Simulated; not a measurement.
# Molecular dynamics of CH$_{18}$O$_{10}$ (part 2 of 2)

Continued. System: CH$_{18}$O$_{10}$ (disordered cell, 29 atoms in the cell). Method: DFT PBE, scalar-relativistic, plane waves, PAW, no spin polarisation; cutoff 420 eV, 1×1×1 k-mesh, Fermi–Dirac smearing of 0.05 eV. It belongs to a series of runs on one base structure; here: dynamics from the start.

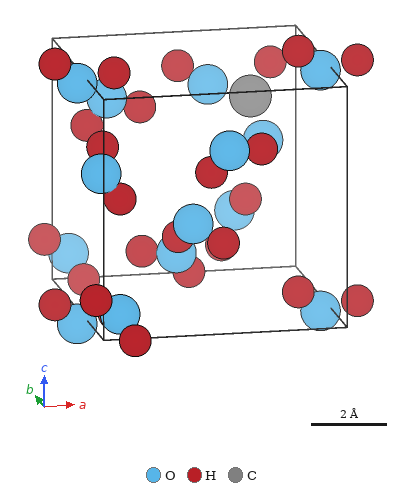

Figure 1. The geometry at step 150 of the log (spheres-only view of the cell of the calculation, seen slightly off an axis).

```
SCF converged after 9 iterations
Free energy (F): -6208.523249 eV
Harris-Foulkes:  -6208.523249 eV  (|F-HF|=6.71e-9)
Internal energy: -6208.523249 eV  (E = F + TS)
E sigma→0 (E₀):  -6208.523249 eV
Fermi energy:    0.060743 eV
--- Per-component energies (eV) ---
  E_band       = -780.446752
  E_kinetic    = 2071.922911
  E_local      = -6535.966764  (includes V_loc(G=0)·N_el)
  E_nonlocal   = 537.571397
  E_hartree    = 2358.181999
  E_xc         = -933.987713
  E_vxc        = -1191.212393  (∫ρ·V_xc dr)
  E_paw        = -1692.563954  (= ΣΔE_a)
  E_vpaw       = -379.129842  (= ΣTr[D̂ρ^β])
  E_aug_tail   = 0.003683  (compensation charges beyond the density's cutoff)
  E_ewald      = -2013.684810
  E_smearing   = -0.000000  (= −TS)
  E_closure    = -0.000000  (closes the sum)
  Σ components = -6208.523249   (vs F -6208.523249, Δ=0.00e0)
--- Forces (eV/Å), atoms counted from 1 ---
  atom   1  O      1.87606974    -2.16120576     1.86578105
  atom   2  H      0.19822495     2.21877117     0.23368387
  atom   3  H     -1.51665951    -0.08008381    -2.40384309
  atom   4  O      2.47139074    -0.41506184    -1.90395779
  atom   5  H      0.40089491     0.23312728     0.41103158
  atom   6  H     -2.98278924     0.28330935     1.43587967
  atom   7  O     -2.13430161    -0.90141566    -0.07592934
  atom   8  H      0.14111944    -0.24408704     0.06918393
  atom   9  H      2.02388337     0.66915386     0.01522638
  atom  10  O     -0.98603846     1.84092353    -2.23558887
  atom  11  H      0.41588504    -1.42624967     2.89710829
  atom  12  H      0.78397237    -0.65313564     0.09626139
  atom  13  O      0.80185187     0.30143217     1.29875617
  atom  14  H      0.21712839    -0.68256519    -1.05774580
  atom  15  H     -0.81333563    -0.72814623    -0.08403760
  atom  16  O      2.73322988     0.40843510    -4.40537232
  atom  17  H     -0.44340309    -0.54813302     0.45606385
  atom  18  H     -3.86743958    -0.44295135     1.66780328
  atom  19  O      0.13120882    -0.64845129     0.23140094
  atom  20  H     -1.68371780     0.77362428    -0.87350003
  atom  21  H      1.59347912     0.05584408     0.58388454
  atom  22  O      3.21304454     0.37873355    -0.32137334
  atom  23  H     -0.16996105     1.26897971     1.59983393
  atom  24  H     -2.54098162    -1.10966357    -1.39460112
  atom  25  O      1.92071130     0.93288552    -1.25996173
  atom  26  C     -1.39637733     1.08300955     2.31736410
  atom  27  O     -0.51109136     0.82987792     2.19286595
  atom  28  H      0.31980772     1.04185112    -1.59779525
  atom  29  H     -0.19579341    -2.27880389     0.24150737
  max |Σ_I F_I| component: 7.00e-5 eV/Å
--- MD trajectory: 300 steps, t = 0.0 → 225.0 fs ---
  final state: T = 1400.0 K   F+E_penalty+E_count = -6208.52324916 eV   E_kin = 5.247817 eV
```

Trajectory as extended XYZ (Å, eV, eV/Å), 7 of the 301 frames kept, from step=0 to step=300:
```
29
Lattice="6.7166 0.0000 0.0000 0.0000 6.7166 0.0000 0.0000 0.0000 6.7166" Properties=species:S:1:pos:R:3:forces:R:3 step=0 time_fs=0.0 energy=-6214.33773 temperature=1448.3
O     4.4749    1.3592    4.7223    0.0199  -0.0563  -0.1373
H     5.3973    1.4454    4.3770   -0.0158  -0.0643   0.0893
H     3.8564    1.3906    3.9489    0.0501  -0.0141   0.0728
O     0.6468    6.4346    1.2937   -0.0517   0.0159   0.0673
H     0.8438    5.9303    0.4523   -0.0191   0.0301  -0.0249
H    -0.1703    6.0033    1.6392    0.0054   0.0355  -0.0031
O     2.8823    3.4502    1.1664   -0.0025   0.0644   0.0213
H     2.1219    3.8918    0.7478    0.0304  -0.0282   0.0010
H     3.4881    4.1775    1.4567   -0.0103  -0.0608   0.0015
O     1.1199    5.2045    5.6400   -0.0507   0.0702  -0.0363
H     1.1446    6.0883    5.2001   -0.0089  -0.0389   0.0371
H     0.2915    4.8278    5.2707    0.0247  -0.0142   0.0417
O     6.3791    2.1840    0.4186   -0.3092  -0.7309   0.0012
H     5.4468    2.0422    0.1423    0.4408   0.2134   0.0832
H     6.6396    1.2838    0.7885    0.0059   0.5797  -0.2098
O     4.7589    5.4325    2.0004   -0.0637   0.2358   0.0257
H     4.9732    5.1750    2.9351    0.0178  -0.0221   0.0592
H     4.2588    6.2708    2.0842    0.0356  -0.1678  -0.0346
O     2.5479    1.2529    2.6971   -0.0113  -0.0602  -0.0859
H     2.6031    2.0707    2.1242    0.0279   0.0149   0.0014
H     1.9543    0.6223    2.2119    0.0196   0.0464   0.0362
O     0.5529    1.1312    4.6298    0.0886   0.0097  -0.1499
H     1.2586    1.4257    4.0031   -0.0632  -0.0371   0.0325
H     0.5743    1.7270    5.4096   -0.1079  -0.0069   0.1075
O     3.9622    5.8362    5.8029   -0.0679  -0.1077  -0.0157
C     4.4389    4.7161    5.3428    0.0194  -0.0876   0.2735
O     5.3256    4.6038    4.4874   -0.0923  -0.0080  -0.0769
H     4.3044    6.6883    5.3035    0.0080   0.1140  -0.0217
H     3.9823    3.8317    5.8402    0.0804   0.0755  -0.1561
29
Lattice="6.7166 0.0000 0.0000 0.0000 6.7166 0.0000 0.0000 0.0000 6.7166" Properties=species:S:1:pos:R:3:forces:R:3 step=50 time_fs=37.5 energy=-6209.88542 temperature=976.4
O     4.1794    1.2416    4.7341    2.8382  -2.4312   4.8911
H     5.0441    0.6541    5.1226   -2.9395   2.6414  -2.2503
H     4.1853    1.2667    3.8037    0.2687   0.0050  -2.6056
O     0.4821    6.3341    1.4836   -0.6107  -0.2459  -0.2698
H     1.0801    5.9639    0.8090   -0.4298  -0.3358  -0.1781
H    -0.4072    5.7684    1.5808    1.6585   1.3637   0.0787
O     2.8729    3.7317    1.4104    1.6080  -0.3878   0.0903
H     2.1778    3.9936    0.8331   -1.4223   0.8109  -1.1191
H     3.5704    3.4693    0.7623   -0.4587  -0.1951   0.6248
O     1.4172    5.1906    5.5827   -4.2151  -0.0755  -2.3146
H     0.9202    5.9751    5.0730    1.7097  -0.7477   0.9516
H     0.6534    4.5919    5.2283    1.7628   0.3202   1.0889
O     6.4351    2.2281    0.2386   -0.1531  -2.6418   0.3135
H     6.3001    2.0026   -0.7202   -0.0946   0.4921   0.9135
H     6.4420    1.2612    0.7103    0.2457   2.2105  -0.9259
O     4.8669    5.8711    2.0147    0.8274   3.1799   3.1603
H     4.6126    5.6948    2.9814    0.9601   0.0751  -1.2981
H     4.4766    5.2044    1.5652   -2.6442  -3.5041  -2.4084
O     2.5638    1.4820    2.6892   -1.7434   2.2914  -0.8957
H     2.0426    2.2240    2.1439    1.7854  -1.1770   1.8507
H     2.5463    0.8589    1.9746    0.1657  -1.5732  -0.5451
O     0.6325    0.8712    4.5389   -2.6175  -1.0607  -1.4957
H     1.4345    1.0469    4.0766    1.7563   0.5082  -1.6523
H     0.8122    0.9900    5.4296    0.9526   0.7171   3.0883
O     3.7111    5.5718    5.9111    1.7254   0.4088  -2.0690
C     4.6323    4.7944    5.3043   -1.4355  -0.1878   3.6798
O     5.3174    4.9590    4.3422    0.5512   0.5994  -1.4834
H     3.6200    6.3557    5.2689   -0.4898   0.2937   0.6451
H     4.7725    3.9903    6.0127    0.4387  -1.3537   0.1347
29
Lattice="6.7166 0.0000 0.0000 0.0000 6.7166 0.0000 0.0000 0.0000 6.7166" Properties=species:S:1:pos:R:3:forces:R:3 step=100 time_fs=75.0 energy=-6209.22297 temperature=1301.9
O     4.0051    1.1533    5.0215    1.4258   0.3773  -0.7708
H     4.9541    0.8380    4.9239   -1.0555   0.3480  -0.0250
H     3.8245    1.4978    4.1014   -0.3386  -0.3582   0.5499
O     0.5579    6.6781    0.9578    4.2206   1.3669  -1.3127
H     0.4763    6.5786    0.0081    0.5001  -0.7555  -0.6665
H    -0.2962    6.6222    1.2709   -3.9565  -0.7608   2.0479
O     2.9816    3.8371    0.9413   -2.8076   0.7037   1.4996
H     2.0150    3.9918    0.6942    1.1505   0.4458   0.6310
H     3.1347    3.1556    0.3228    1.0634  -1.7536  -1.5365
O     0.9850    4.9634    5.3744    3.9124  -1.8177  -0.8547
H     0.8703    5.0326    4.4111   -0.8128   0.5350  -0.0806
H     1.9428    4.5088    5.2864   -2.7189   1.2442   1.0348
O     6.5497    2.6480    0.1077   -1.9610  -2.3459  -1.2115
H     5.7762    2.6203   -0.6269    2.2359  -0.6928   2.3495
H     6.5804    1.6816    0.5217   -0.0662   2.0533  -0.6579
O     4.9742    6.1913    1.8602   -0.4046  -0.4773   3.4282
H     4.7858    5.6052    2.6972    0.7651   1.6494  -1.6111
H     4.6868    5.6184    1.1833   -1.0830  -1.1205  -1.7290
O     2.6068    1.8540    2.6783   -1.6274   0.0382  -2.5723
H     2.6514    2.6705    2.0586    0.5848  -0.3906   1.2409
H     2.0864    1.3073    1.9807    1.0143   0.1223   1.7621
O     0.3404    0.8545    4.4709   -0.7079  -0.5898   0.2488
H     0.4440    1.5129    3.7460    0.3471   0.0807   1.2811
H     0.3915    1.1785    5.4124    0.4274   0.8722  -1.7961
O     3.8454    5.2654    5.9612    2.5963  -2.3414   1.2295
C     5.0611    4.7159    5.4408   -2.2247   0.9217   5.1290
O     5.3034    5.0576    4.3640    1.7805   0.0467  -5.3208
H     3.5442    5.4808    5.1061   -1.5607   1.9946  -1.9811
H     5.7567    4.2019    6.1653   -0.6989   0.6039  -0.3058
29
Lattice="6.7166 0.0000 0.0000 0.0000 6.7166 0.0000 0.0000 0.0000 6.7166" Properties=species:S:1:pos:R:3:forces:R:3 step=150 time_fs=112.5 energy=-6209.21581 temperature=1366.4
O     3.6587    0.8752    4.8713    0.0304  -1.3367   2.5132
H     4.5855    1.0771    4.8182    1.1850   0.3724  -0.1220
H     3.2610    1.3566    4.1671   -1.0515   1.2363  -1.6654
O     0.4943    6.9214    0.6465   -0.2191  -2.9394   0.2003
H     0.7364    6.0908    0.1088    0.1335   1.4221   0.1712
H    -0.2617    6.4884    1.1822    0.8117   1.1890  -0.1740
O     2.8310    3.9055    1.2920    0.0703   1.3481  -0.8408
H     1.9755    4.3564    1.2738   -0.5592  -0.0248   0.2136
H     3.2932    4.4569    0.6093    0.0627  -1.1924   0.3907
O     1.1074    4.8476    5.4649    4.9633   0.8952   0.1987
H     0.5904    5.0070    4.6930   -1.2284   0.3423  -1.4487
H     2.0858    5.1562    5.0901   -3.1852  -1.3654   0.9658
O     6.5277    2.5793   -0.1857    0.2460  -1.1796   3.1970
H     5.8231    2.1453    0.4934    2.5848   1.1325  -2.2465
H     7.4637    2.1872    0.1491   -3.1637   0.8284  -0.7217
O     4.9193    6.1972    1.7917   -0.6834   0.3726  -1.6352
H     5.0485    5.3757    2.3051   -0.4524  -0.1076   0.1888
H     4.5145    5.9888    0.8979    0.6592  -0.0775   1.4789
O     2.8329    1.7269    2.6559    0.8350  -1.9086  -0.2718
H     2.5845    2.5114    2.1150    1.0795  -0.6268  -0.3347
H     3.5302    1.0671    2.2529   -1.7875   1.9624   0.4589
O     0.1680    1.1357    4.3502   -2.5589   1.2301   4.1832
H     0.6871    1.1094    3.6229    2.9098   0.0113  -3.9272
H     0.3856    1.9757    4.8718   -0.5849  -1.4532  -0.7441
O     3.9648    5.1682    5.6138   -4.1566  -0.4777   1.7713
C     5.1802    5.3516    5.1785    1.5868   2.2081  -1.7208
O     5.4715    5.0900    3.9982    0.1956  -0.2830   2.7161
H     3.2828    5.8885    5.9893    2.7552  -0.4892  -1.4173
H     5.8505    5.9332    5.9467   -0.4781  -1.0889  -1.3776
29
Lattice="6.7166 0.0000 0.0000 0.0000 6.7166 0.0000 0.0000 0.0000 6.7166" Properties=species:S:1:pos:R:3:forces:R:3 step=200 time_fs=150.0 energy=-6208.70450 temperature=1379.1
O     3.2262    0.8186    5.1372    0.2905  -1.7582  -4.6033
H     2.9406    1.5968    5.4774   -1.3124   3.7901   2.5851
H     3.0657    1.0478    4.0861    0.6097  -1.4933   1.9405
O     0.6842    6.9846    0.7048    0.6355  -0.6523   1.1021
H     0.9972    6.1098    0.4246    0.0971  -0.0597  -0.8435
H     0.6230    6.7647    1.6683   -0.2679   0.7473  -0.5217
O     2.7404    4.1745    1.5904   -3.6507  -1.0870  -2.2124
H     1.9619    4.4295    2.1674    1.1751  -0.1692  -0.2930
H     2.1233    3.8391    0.7436    2.4402   1.2043   2.6011
O     1.7695    4.8605    5.4523    2.0513  -2.9743   0.5401
H     0.9818    4.8695    4.9678   -2.9867   0.4175  -1.4272
H     2.1240    3.9267    5.1874   -0.4675   2.3756   0.7496
O     5.9035    2.4000   -0.0959    0.0045   1.0519   2.6848
H     6.0539    3.0182    0.7614   -0.5576  -2.3893  -2.5951
H     5.9043    1.4249    0.2017    0.5301   1.7178   0.0074
O     5.0527    6.0478    1.5055    1.2266   3.8276   2.1932
H     4.9794    6.1649    2.5005    0.3975  -1.2595  -1.2335
H     4.6058    5.3182    1.1935   -2.0336  -3.0144  -0.6672
O     2.9492    0.9690    2.4892    0.5557  -1.7685  -0.5760
H     3.5476    1.6635    2.2354    0.3900   1.2903  -0.3828
H     3.4174    0.1983    1.9745   -0.8609   1.0924   0.9094
O     0.1409    1.0168    4.0752   -1.6487  -1.4565   0.2204
H     0.9195    1.4603    3.9153    4.2416   0.7561  -0.0163
H    -0.3249    1.7095    3.6442   -2.3855   1.0323  -0.5802
O     4.0551    5.3316    5.6702    1.0952   0.0451  -0.5510
C     5.0728    5.8589    4.9962    1.5772  -5.0187  -2.1764
O     5.6550    5.1013    4.0941   -1.5623   2.7888   2.9280
H     3.3282    6.0213    5.6995    0.3131   0.1615   0.3303
H     5.5063    6.7782    5.3422    0.1031   0.8023  -0.1126
29
Lattice="6.7166 0.0000 0.0000 0.0000 6.7166 0.0000 0.0000 0.0000 6.7166" Properties=species:S:1:pos:R:3:forces:R:3 step=250 time_fs=187.5 energy=-6208.88286 temperature=1455.4
O     2.4030    1.1736    5.5725    4.2671   3.8066  -2.1584
H     2.2905    0.2575    5.5302   -0.2857  -2.6395  -0.1374
H     3.3560    1.3341    5.0584   -3.4185  -0.6924   1.8869
O     1.0062    7.0075    0.6993    0.9970  -0.5969   0.0251
H     0.6516    6.2511    0.2391   -0.0336  -0.9140  -0.6968
H     0.2369    7.4523    0.9811   -1.6515   0.8009   1.1203
O     2.5531    4.1923    1.4684   -1.2660   2.6058   2.2682
H     2.9657    3.8340    2.3066   -0.6413   0.3669  -0.9138
H     2.1151    5.1364    1.8172    1.2983  -3.0817  -1.1213
O     1.2233    4.5107    5.4036    0.6864  -0.9793   0.7194
H     0.6130    4.2472    4.6755    0.5733  -0.0453   0.4785
H     1.7631    3.7393    5.7875   -1.1752   1.1519  -0.9810
O     5.1606    2.4015   -0.0426    1.0431   2.0617  -2.1906
H     5.4257    3.1042   -0.8161   -0.8519  -2.1777   2.6210
H     6.0227    2.0724    0.2862   -0.1711   0.3771  -0.4423
O     4.7701    5.6765    1.5819    8.1477  -0.8382  -2.1722
H     5.3484    4.8431    1.2345   -1.9848   1.9581   2.1281
H     3.9166    5.4171    1.6787   -4.4270  -1.8633   0.1446
O     3.0288    0.3858    2.3305    0.6059   2.2614  -0.0816
H     3.9712    0.6930    2.2183   -0.7202  -0.7365   0.4503
H     2.5988    1.1065    1.8016   -0.1293  -1.0332   0.1273
O     0.1751    1.0879    3.6840    0.6387   0.6913  -0.6134
H     1.1247    0.9724    3.4439   -0.3600  -0.5238   0.2140
H     0.2356    2.0146    3.9640   -0.3150   0.0667   0.2096
O     4.5169    5.2050    5.8556   -0.5126  -0.5620   1.0927
C     5.3455    5.7291    5.0191    1.4163   1.6337  -0.3374
O     5.6871    5.1947    3.9992    0.3945  -0.6223  -1.0449
H     4.8529    5.5841    6.7506   -1.7938   0.2251   0.0082
H     5.7850    6.7350    5.3765   -0.3308  -0.7012  -0.6031
29
Lattice="6.7166 0.0000 0.0000 0.0000 6.7166 0.0000 0.0000 0.0000 6.7166" Properties=species:S:1:pos:R:3:forces:R:3 step=300 time_fs=225.0 energy=-6208.52325 temperature=1400.0
O     2.1871    1.6523    5.4574    1.8761  -2.1612   1.8658
H     2.1396    0.6267    5.3829    0.1982   2.2188   0.2337
H     2.8659    1.7606    6.2571   -1.5167  -0.0801  -2.4038
O     0.4130    6.9731    0.6517    2.4714  -0.4151  -1.9040
H     0.1854    6.4034   -0.1158    0.4009   0.2331   0.4110
H    -0.3547    6.9643    1.1461   -2.9828   0.2833   1.4359
O     2.2551    4.4273    2.0222   -2.1343  -0.9014  -0.0759
H     2.5297    3.5040    1.9298    0.1411  -0.2441   0.0692
H     1.2445    4.2958    1.9427    2.0239   0.6692   0.0152
O     0.5249    3.9009    5.3258   -0.9860   1.8409  -2.2356
H     0.3084    4.3462    4.3826    0.4159  -1.4262   2.8971
H     1.3011    3.3617    5.1886    0.7840  -0.6531   0.0963
O     4.8516    2.9142   -0.0889    0.8019   0.3014   1.2988
H     4.7898    3.3261    0.8179    0.2171  -0.6826  -1.0577
H     5.7005    3.3393   -0.4339   -0.8133  -0.7281  -0.0840
O     4.9543    5.2504    1.7455    2.7332   0.4084  -4.4054
H     5.4668    5.6591    2.5044   -0.4434  -0.5481   0.4561
H     4.1033    5.0076    1.9489   -3.8674  -0.4430   1.6678
O     2.8148    0.5879    2.0945    0.1312  -0.6485   0.2314
H     3.6703    0.9417    2.4557   -1.6837   0.7736  -0.8735
H     2.0746    1.0713    1.6318    1.5935   0.0558   0.5839
O    -0.0795    1.1783    3.5759    3.2130   0.3787  -0.3214
H     0.2858    0.5409    2.8706   -0.1700   1.2690   1.5998
H     0.7974    1.5593    4.0547   -2.5410  -1.1097  -1.3946
O     4.4075    5.3981    5.8595    1.9207   0.9329  -1.2600
C     5.1543    5.8852    4.8057   -1.3964   1.0830   2.3174
O     5.6719    5.2184    3.8708   -0.5111   0.8299   2.1929
H     4.7112    5.2807    7.0584    0.3198   1.0419  -1.5978
H     5.2496    7.0885    4.7456   -0.1958  -2.2788   0.2415
```

Results in brief:

- outcome: finished
- mean temperature over the second half: 1520 K
- trajectory: 300 steps, 225 fs
- ensemble: nvt_langevin
- temperature in the input: 1500.0 K
- time step: 0.75 fs
- electrons treated: 82
- potential energy (free energy of the electrons) (last step): −6208.5232 eV
- Fermi energy (last step): 0.061 eV
- largest force (length of the vector) (last step): 5.200 eV/Å
- wall time: 7.8 min
- peak memory: 0.36 GiB

Notes:

The input asks for low accuracy. The k-point mesh may be coarse for a cell of this size, so the results may not be converged. So short a trajectory is not equilibrated. The logged temperature at the start can lie below the typed one, since it is counted over all degrees of freedom.

Hardware used: one thread of Arm Neoverse V2. The host was shared with other jobs. The program was a development build.
